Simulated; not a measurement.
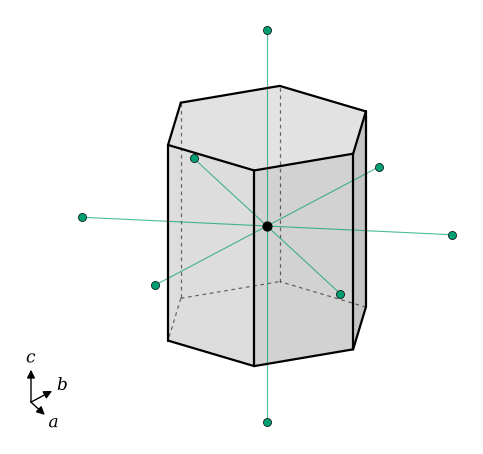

The Wigner–Seitz cell of the crystal's lattice, with lines to the lattice points that define its faces. Crystal: Ru, the end point of a relaxation with DFT PBEsol, scalar-relativistic, plane waves, PAW; the starting structure was generated, so it need not be a known form of this composition. The drawing is computed from the coordinates (standard cell, symmetry found to 0.002 Å).

a = 4.103 Å, b = 4.103 Å, c = 4.689 Å, α = 90.00°, β = 90.00°, γ = 120.00°; lattice centring P.

**What is the cell's combinatorial type?**

A hexagonal prism: 8 faces (6 with 4 edges, 2 with 6 edges), 18 edges, 12 vertices. Its volume is that of the primitive cell, 68.4 Å³.

**Which lattice vectors do the faces bisect?**

```csv
example,length (Å),faces,edges of each,area (Å²)
a + b,4.10,6,4,11.1
c,4.69,2,6,14.6
```

Cost: the PBEsol cell relaxation behind this (4 atoms in its input) took 80 s on one thread (processor not recorded). The program was a development build.
